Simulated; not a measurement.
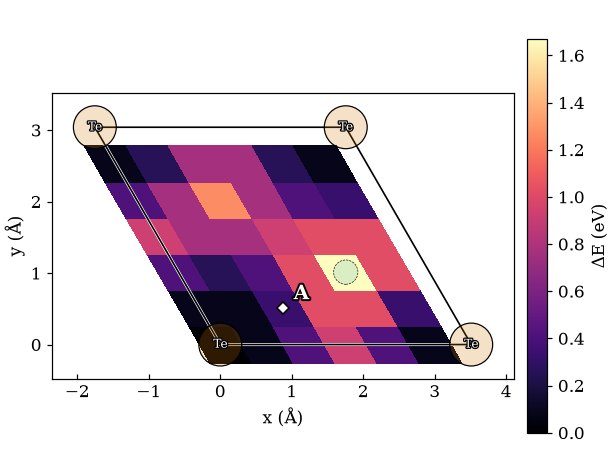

O on a two-dimensional sheet of Te₂W of the 1H type (12 atoms of substrate and one adsorbate in a 2 × 2 cell). O is moved over the surface cell; relaxed at each place: the height of the adsorbate's atoms; substrate rigid; the origin of the map has the adsorbate above Te5. Places are given modulo a cell vector. The map is drawn in real space over the plane of the surface. The grid has 6 × 6 points; 10 points were computed and 26 follow by symmetry. Places are given in fractions of the 1 × 1 surface cell. All energies are given in eV relative to the lowest grid point. Energies and slopes of some neighbouring points disagree (a jump in structure or state, or too coarse a mesh). The magnetic moment jumps between some neighbouring points. All numbers below come from DFT PBE+D3(BJ), scalar-relativistic, plane waves, PAW. Settings: cutoff 420 eV, k-mesh 6×6×1, gaussian smearing 0.05 eV, spin-polarised.

In the figure: one coloured cell a grid point, labelled circles for the atoms of the top layer and small ones for the second layer, the outline of one cell of the plane, the point A.

Q: Is A at rest? If not, where is it pushed?

A: A, at (2/6, 1/6) of the cell vectors, is not a stationary point. The computed force is 0.84 eV/Å in the plane, pointing down and left in the picture (components −0.73 and −0.42 eV/Å).

PAW datasets: the set soft_1.

The run behind this (13 atoms in its input) took 41 min of wall time on 4 threads of Intel Xeon 6975P-C (Granite Rapids). The command was `dft run input.yaml --threads 4 --pin off --max-ram 12288MiB --backend cpu --events-out ev --progress --plain --runs-dir out`. The host was shared, and the program was a development build.
